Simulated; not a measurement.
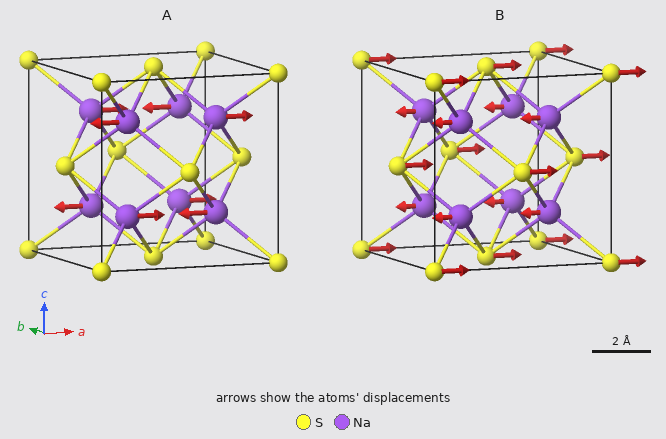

Modes of a crystal of Na₂S (a generated structure) at a fixed volume, space group Fm-3m (No. 225), at the zone centre (one member of each degenerate set). Displacements are drawn as red arrows; their common scale and sign are arbitrary. Style: ball-and-stick. Shown: the conventional cell (4 times the calculation's cell), slightly off an axis. Lengths and directions refer to the drawn axes.

The calculation used an electronic-structure code, DFT PBEsol, scalar-relativistic, plane waves, PAW.

Frequencies are those without the non-analytic (LO–TO) term.

Q: Which are infrared-active and which Raman-active?

A: A is T₂g, Raman-active by symmetry (178 cm⁻¹). B is T₁u, infrared-active by symmetry (188 cm⁻¹). The crystal has a centre of inversion, so no mode is both.

The PBEsol phonon run behind this took 2.5 min of wall time on one thread of Arm Neoverse N1, with a peak memory of 0.62 GiB. The host was shared, and the program was a development build.
